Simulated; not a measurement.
# C: geometry relaxation (part 3 of 3)

Continued. System: C (P6/mmm, 2 atoms in the cell). Method: DFT PBE, scalar-relativistic, plane waves, PAW, no spin polarisation; cutoff 420 eV, 24×24×14 k-mesh, Gaussian smearing of 0.1 eV. The structure was made by a generator, so it may or may not be a known phase.

Geometry of the input (Å; fractional positions):
```
2.4668  0.0000  0.0000
-1.2334  2.1363  0.0000
0.0000  0.0000  4.0153
C  0.6667  0.3333  0.5000
C  0.3333  0.6667  0.5000
```

**What the program printed, continued**
```
relax step  17: F+E_penalty+E_count = -501.88678315 eV  Δ(F+E_penalty+E_count) = +4.266e-4 eV  max|allowed force component| = 5.921e-16 eV/Å  Δτ_max = 0.0000 Å  P = +0.003 GPa  Ω = 23.301 Å³  energy of the carried Pulay correction = -4.561e-4 eV  (5 SCF iters, accepted)
iter 1 solved again at ethr=8.80e-8 eV; its pass at ethr=3.10e-3 eV (dr2=7.04e-6 eV) is discarded
SCF iter   1: F=—  HF=-501.887250 eV  |F-HF|=—  |Δ(HF+E_count)|=         —  Δρ=4.42e-5  dr2=6.83e-8  ethr=8.80e-8  ⟨swp⟩=3.1  Hψ=37807  notcnv=0
preconditioner: auto → none  [metal: Δε(μ)=0.044 eV  Ē_g=17.811 eV  σ=0.100 eV  W_gap=0.24  n_scr=2 (ndim 8)  ℏωp=21.8 eV  f_vac=0.260  D(μ)=0.05/eV (n_scr^D=0)]
SCF iter   2: F=—  HF=-501.887255 eV  |F-HF|=—  |Δ(HF+E_count)|=   5.44e-6  Δρ=2.20e-5  dr2=1.39e-8  ethr=8.54e-10  ⟨swp⟩=2.6  Hψ=6150  notcnv=0
SCF iter   3: F=—  HF=-501.887255 eV  |F-HF|=—  |Δ(HF+E_count)|=   1.40e-7  Δρ=4.03e-6  dr2=5.72e-10  ethr=1.74e-10  ⟨swp⟩=2.2  Hψ=5633  notcnv=0
SCF iter   4: F=—  HF=-501.887255 eV  |F-HF|=—  |Δ(HF+E_count)|=   5.26e-9  Δρ=3.77e-7  dr2=3.26e-11  ethr=7.15e-12  ⟨swp⟩=2.0  Hψ=5852  notcnv=0
SCF iter   5: F=-501.887255 eV  HF=-501.887255 eV  |F-HF|=7.96e-13  |Δ(HF+E_count)|=  1.85e-10  Δρ=3.03e-8  dr2=1.87e-13  ethr=1.00e-12  ⟨swp⟩=6.2  Hψ=14596  notcnv=0
SCF 18 converged in 5 iterations: F = -501.887255 eV  dr2 = 1.87e-13
relax step  18: F+E_penalty+E_count = -501.88725543 eV  Δ(F+E_penalty+E_count) = -4.723e-4 eV  max|allowed force component| = 5.551e-16 eV/Å  Δτ_max = 0.0000 Å  P = +0.011 GPa  Ω = 23.301 Å³  stress off target by 4.13e-2 GPa  SCF on the basis re-selected at this cell (its energy is not comparable with the rows above)  (5 SCF iters)
```

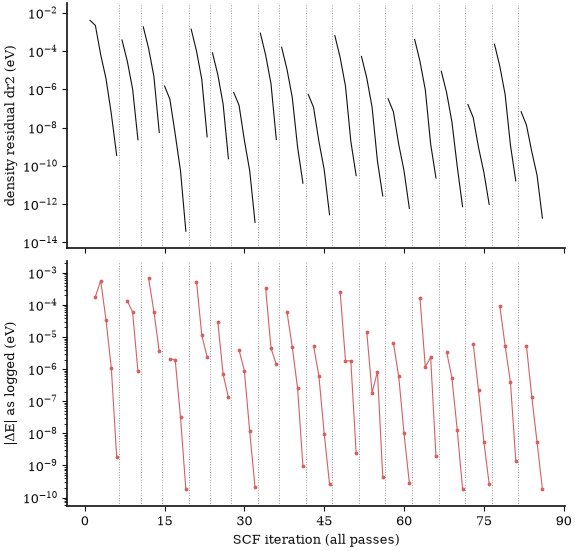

**Figure 1.** Convergence of the self-consistent field: density residual dr2 and size of the energy change against the SCF iteration. The dotted lines part the SCF passes of the relaxation: geometry steps, rejected trials and re-solves on a re-selected basis. The 18 passes take 4 to 6 iterations each, 86 in all.

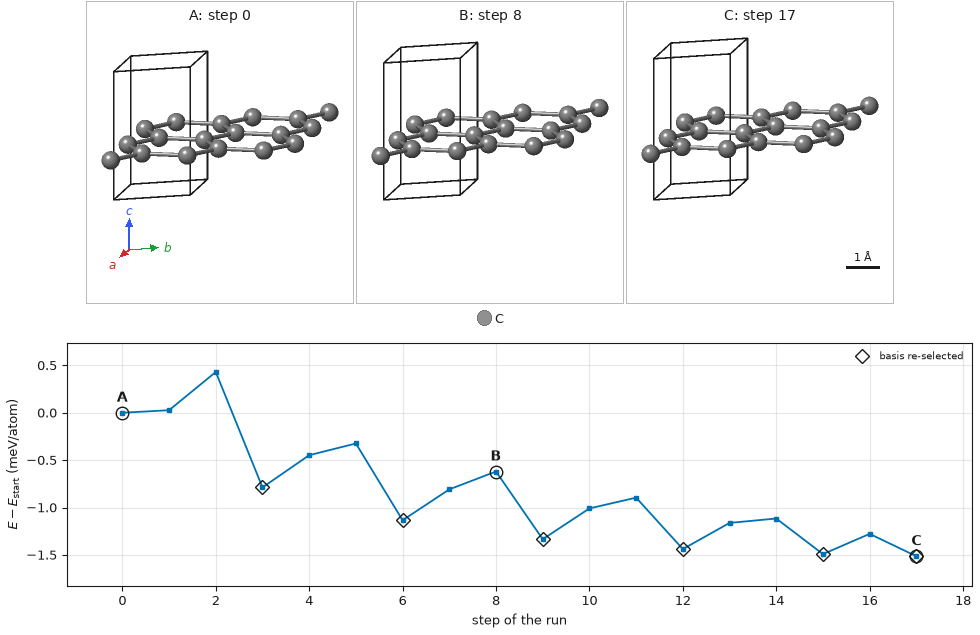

**Figure 2.** Frames of the relaxation (ball-and-stick view of the cell of the calculation, repeated 3 × 3 × 1, seen slightly off an axis) above the curves, on which the letters mark them (the first geometry is step 0 here and step 1 in the log).

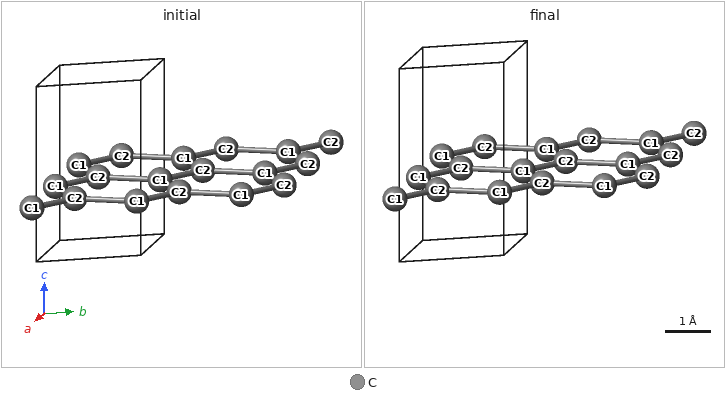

**Figure 3.** Before (left) and after (right) the relaxation, at one scale (ball-and-stick view of the cell of the calculation, repeated 3 × 3 × 1, seen slightly off an axis). The energy falls by 1.3 meV per atom in 11 geometry steps. All forces vanish by symmetry, so only the cell relaxes. Pressure: 0.04 GPa at the start and 0.01 GPa at the end. 5 further SCFs at an unchanged geometry re-selected the plane-wave basis for the new cell. No atom moves by more than 0.005 Å relative to the cell. The drawn cell changes as follows: a = b 2.467 → 2.466 Å (0.0 %), c 4.015 → 4.423 Å (+10.1 %); the volume changes by +10.1 %. The space group stays P6/mmm (No. 191). The energy change given includes the shifts at the re-selections in mid-walk, which come without any move. A last SCF at the same geometry on a re-selected plane-wave basis shifts the energy by −0.2 meV per atom. (Atoms are counted from 1 in the order of the input.)

```
basis re-selected at this cell: Δ(F+E_penalty+E_count) = -4.723e-4 eV, ΔP = +0.007 GPa vs the last step (what re-selecting the basis moved, of the pressure what is left beyond the Pulay correction that the steps carried, after the strain that the cell walked since its last selection, with what the two solves' SCF thresholds leave and, on support functions, any second-order correction that the steps lacked; it is no measure of the basis error at this ecutwfc). This SCF's stress stands 4.13e-2 GPa from its target on what of the cell is left free (relax.cell.stress_tol is 5.00e-2 GPa) and its largest allowed force component is 5.55e-16 eV/Å (relax.f_tol is 1.00e-2 eV/Å): within both
SCF converged after 5 iterations
Free energy (F): -501.887255 eV
Harris-Foulkes:  -501.887255 eV  (|F-HF|=7.96e-13)
Internal energy: -501.887000 eV  (E = F + TS)
E sigma→0 (E₀):  -501.887128 eV
Entropy (-TS):   -0.000255 eV (-0.128 meV/atom)
Fermi energy:    4.286513 eV
--- Per-component energies (eV) ---
  E_band       = -38.881579
  E_kinetic    = 181.604615
  E_local      = -479.082974  (includes V_loc(G=0)·N_el)
  E_nonlocal   = 54.568732
  E_hartree    = 168.180929
  E_xc         = -95.920186
  E_vxc        = -118.739625  (∫ρ·V_xc dr)
  E_paw        = -198.677365  (= ΣΔE_a)
  E_vpaw       = -13.594208  (= ΣTr[D̂ρ^β])
  E_aug_tail   = 0.000015  (compensation charges beyond the density's cutoff)
  E_ewald      = -132.560766
  E_smearing   = -0.000255  (= −TS)
  E_closure    = -0.000000  (closes the sum)
  Σ components = -501.887255   (vs F -501.887255, Δ=0.00e0)
--- Forces (eV/Å), atoms counted from 1 ---
  atom   1  C      0.00000000     0.00000000     0.00000000
  atom   2  C     -0.00000000    -0.00000000    -0.00000000
  max |Σ_I F_I| component: 1.48e-16 eV/Å
--- Stress (GPa, compression-positive) ---
       -0.004864      -0.000000       0.000000
        0.000000      -0.004864       0.000000
        0.000000       0.000000       0.041279
  P = ⅓ Tr σ = 0.0105 GPa (0.105 kbar)
--- Band table (eV; the first three rows and the last of 488) ---
  k-point 0: bands = ["-15.2424", "-3.1387", "1.2398", "1.2398", "7.2793", "12.6065", "12.6065", "15.7069"]
  k-point 1: bands = ["-15.2412", "-3.1587", "1.2390", "1.2390", "7.3781", "12.6066", "12.6066", "15.7023"]
  k-point 2: bands = ["-15.2378", "-3.2135", "1.2393", "1.2393", "7.6672", "12.6074", "12.6074", "15.7005"]
  k-point 487: bands = ["-8.3099", "-8.3099", "-6.2718", "4.1887", "4.1887", "14.1743", "18.3533", "18.3533"]
--- Relaxed structure (12 steps of the walk, 12 accepted, 6 SCFs on fresh bases) ---
  F+E_penalty+E_count = -501.88725543 eV   max|allowed force component| = 5.551e-16 eV/Å   (the final SCF, on the basis selected at the relaxed cell)
  cell:  # Å, volume = 23.3012 Å³
    - [2.4664849237050235, -8.588251819857865e-35, 0.0]
    - [-1.2332424618525117, 2.136038601979873, 0.0]
    - [0.0, 0.0, 4.422724499052714]
  atoms:
    - { symbol: C, position: [0.6666666666666667, 0.3333333333333333, 0.5000000000000001] }
    - { symbol: C, position: [0.3333333333333333, 0.6666666666666666, 0.5000000000000001] }
```

**Trajectory as extended XYZ (Å, eV, eV/Å), 18 frames, from step=1 to step=18**
```
2
Lattice="2.4668 0.0000 0.0000 -1.2334 2.1363 0.0000 0.0000 0.0000 4.0153" Properties=species:S:1:pos:R:3:forces:R:3 step=1 energy=-501.88423 pressure_GPa=0.04
C     1.2334    0.7121    2.0076    0.0000   0.0000   0.0000
C     0.0000    1.4242    2.0076    0.0000   0.0000   0.0000
2
Lattice="2.4664 0.0000 0.0000 -1.2332 2.1360 0.0000 0.0000 0.0000 4.0519" Properties=species:S:1:pos:R:3:forces:R:3 step=2 energy=-501.88417 pressure_GPa=0.07
C     1.2332    0.7120    2.0260    0.0000   0.0000   0.0000
C     0.0000    1.4240    2.0260    0.0000   0.0000   0.0000
2
Lattice="2.4661 0.0000 0.0000 -1.2330 2.1357 0.0000 0.0000 0.0000 4.1308" Properties=species:S:1:pos:R:3:forces:R:3 step=3 energy=-501.88337 pressure_GPa=0.03
C     1.2330    0.7119    2.0654    0.0000   0.0000   0.0000
C     0.0000    1.4238    2.0654    0.0000   0.0000   0.0000
2
Lattice="2.4661 0.0000 0.0000 -1.2330 2.1357 0.0000 0.0000 0.0000 4.1308" Properties=species:S:1:pos:R:3:forces:R:3 step=4 energy=-501.88580 pressure_GPa=0.18
C     1.2330    0.7119    2.0654    0.0000   0.0000   0.0000
C     0.0000    1.4238    2.0654    0.0000   0.0000   0.0000
2
Lattice="2.4662 0.0000 0.0000 -1.2331 2.1358 0.0000 0.0000 0.0000 4.1978" Properties=species:S:1:pos:R:3:forces:R:3 step=5 energy=-501.88512 pressure_GPa=0.06
C     1.2331    0.7119    2.0989    0.0000   0.0000   0.0000
C     0.0000    1.4238    2.0989    0.0000   0.0000   0.0000
2
Lattice="2.4663 0.0000 0.0000 -1.2331 2.1358 0.0000 0.0000 0.0000 4.2138" Properties=species:S:1:pos:R:3:forces:R:3 step=6 energy=-501.88488 pressure_GPa=0.01
C     1.2331    0.7119    2.1069    0.0000   0.0000   0.0000
C     0.0000    1.4239    2.1069    0.0000   0.0000   0.0000
2
Lattice="2.4663 0.0000 0.0000 -1.2331 2.1358 0.0000 0.0000 0.0000 4.2138" Properties=species:S:1:pos:R:3:forces:R:3 step=7 energy=-501.88650 pressure_GPa=0.11
C     1.2331    0.7119    2.1069    0.0000   0.0000   0.0000
C     0.0000    1.4239    2.1069    0.0000   0.0000   0.0000
2
Lattice="2.4664 0.0000 0.0000 -1.2332 2.1360 0.0000 0.0000 0.0000 4.2668" Properties=species:S:1:pos:R:3:forces:R:3 step=8 energy=-501.88584 pressure_GPa=0.03
C     1.2332    0.7120    2.1334    0.0000   0.0000   0.0000
C     0.0000    1.4240    2.1334    0.0000   0.0000   0.0000
2
Lattice="2.4665 0.0000 0.0000 -1.2332 2.1360 0.0000 0.0000 0.0000 4.2899" Properties=species:S:1:pos:R:3:forces:R:3 step=9 energy=-501.88547 pressure_GPa=-0.00
C     1.2332    0.7120    2.1449    0.0000   0.0000   0.0000
C     0.0000    1.4240    2.1449    0.0000   0.0000   0.0000
2
Lattice="2.4665 0.0000 0.0000 -1.2332 2.1360 0.0000 0.0000 0.0000 4.2899" Properties=species:S:1:pos:R:3:forces:R:3 step=10 energy=-501.88690 pressure_GPa=0.04
C     1.2332    0.7120    2.1449    0.0000   0.0000   0.0000
C     0.0000    1.4240    2.1449    0.0000   0.0000   0.0000
2
Lattice="2.4665 0.0000 0.0000 -1.2332 2.1360 0.0000 0.0000 0.0000 4.3368" Properties=species:S:1:pos:R:3:forces:R:3 step=11 energy=-501.88625 pressure_GPa=0.01
C     1.2332    0.7120    2.1684    0.0000   0.0000   0.0000
C     0.0000    1.4240    2.1684    0.0000   0.0000   0.0000
2
Lattice="2.4665 0.0000 0.0000 -1.2332 2.1360 0.0000 0.0000 0.0000 4.3504" Properties=species:S:1:pos:R:3:forces:R:3 step=12 energy=-501.88602 pressure_GPa=-0.00
C     1.2332    0.7120    2.1752    0.0000   0.0000   0.0000
C     0.0000    1.4240    2.1752    0.0000   0.0000   0.0000
2
Lattice="2.4665 0.0000 0.0000 -1.2332 2.1360 0.0000 0.0000 0.0000 4.3504" Properties=species:S:1:pos:R:3:forces:R:3 step=13 energy=-501.88710 pressure_GPa=0.02
C     1.2332    0.7120    2.1752    0.0000   0.0000   0.0000
C     0.0000    1.4240    2.1752    0.0000   0.0000   0.0000
2
Lattice="2.4665 0.0000 0.0000 -1.2332 2.1361 0.0000 0.0000 0.0000 4.3882" Properties=species:S:1:pos:R:3:forces:R:3 step=14 energy=-501.88655 pressure_GPa=0.00
C     1.2332    0.7120    2.1941    0.0000   0.0000   0.0000
C     0.0000    1.4240    2.1941    0.0000   0.0000   0.0000
2
Lattice="2.4665 0.0000 0.0000 -1.2332 2.1360 0.0000 0.0000 0.0000 4.3939" Properties=species:S:1:pos:R:3:forces:R:3 step=15 energy=-501.88646 pressure_GPa=-0.00
C     1.2332    0.7120    2.1970    0.0000   0.0000   0.0000
C     0.0000    1.4240    2.1970    0.0000   0.0000   0.0000
2
Lattice="2.4665 0.0000 0.0000 -1.2332 2.1360 0.0000 0.0000 0.0000 4.3939" Properties=species:S:1:pos:R:3:forces:R:3 step=16 energy=-501.88721 pressure_GPa=0.01
C     1.2332    0.7120    2.1970    0.0000   0.0000   0.0000
C     0.0000    1.4240    2.1970    0.0000   0.0000   0.0000
2
Lattice="2.4665 0.0000 0.0000 -1.2332 2.1360 0.0000 0.0000 0.0000 4.4227" Properties=species:S:1:pos:R:3:forces:R:3 step=17 energy=-501.88678 pressure_GPa=0.00
C     1.2332    0.7120    2.2114    0.0000   0.0000   0.0000
C     0.0000    1.4240    2.2114    0.0000   0.0000   0.0000
2
Lattice="2.4665 0.0000 0.0000 -1.2332 2.1360 0.0000 0.0000 0.0000 4.4227" Properties=species:S:1:pos:R:3:forces:R:3 step=18 energy=-501.88725 pressure_GPa=0.01
C     1.2332    0.7120    2.2114    0.0000   0.0000   0.0000
C     0.0000    1.4240    2.2114    0.0000   0.0000   0.0000
```

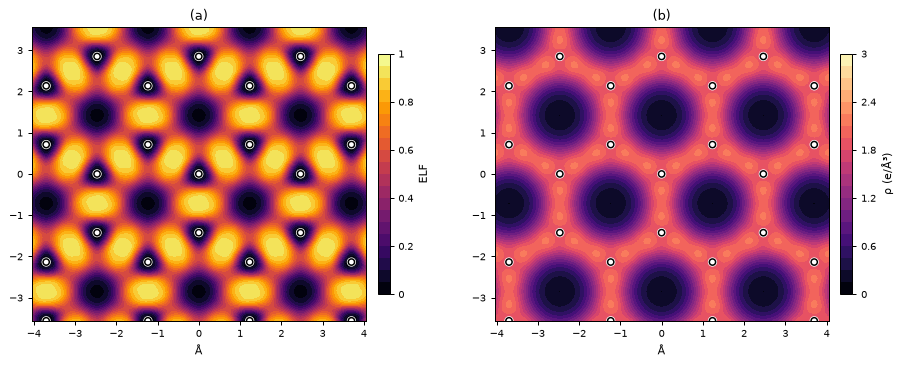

**Figure 4.** (a) ELF; (b) valence charge density (pseudo) on the (001) plane of the conventional cell. Circles mark the nuclei in the plane (C). C–C (1.42 Å): ρ is about 2 e/Å³ halfway; the ELF peaks at about 0.95 between the atoms, as expected for localised, shared-pair bonding. Away from the nuclei the density in this plane falls to 0.15 e/Å³ at its lowest. The plotted fields are those of the smooth pseudo-waves, so they aren't physical inside the PAW spheres.

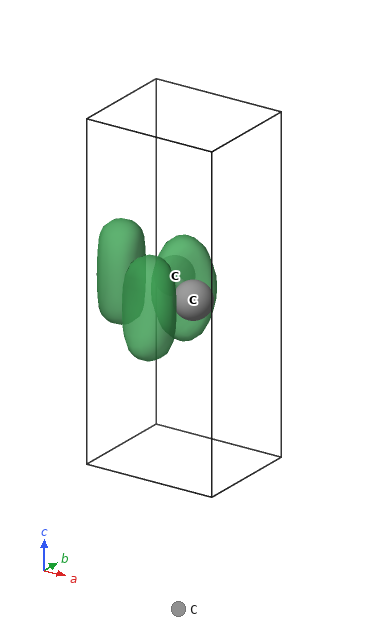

**Figure 5.** Isosurface of the electron localisation function at 0.8 (green), seen slightly off an axis. Core shells and regions of very low density are left out. Sticks mark near contacts. The outline is the cell set on symmetry axes.

A run of the PBE cell relaxation behind this (2 atoms in its input) needed 1.8 min of wall time on one thread of Arm Neoverse V2, with a peak memory of 0.38 GiB. The command was `dft run input.yaml --threads 1 --pin off --max-ram 2560MiB --backend cpu --events-out ev --progress --plain --runs-dir out`. The host was shared with other jobs. The program was a development build.
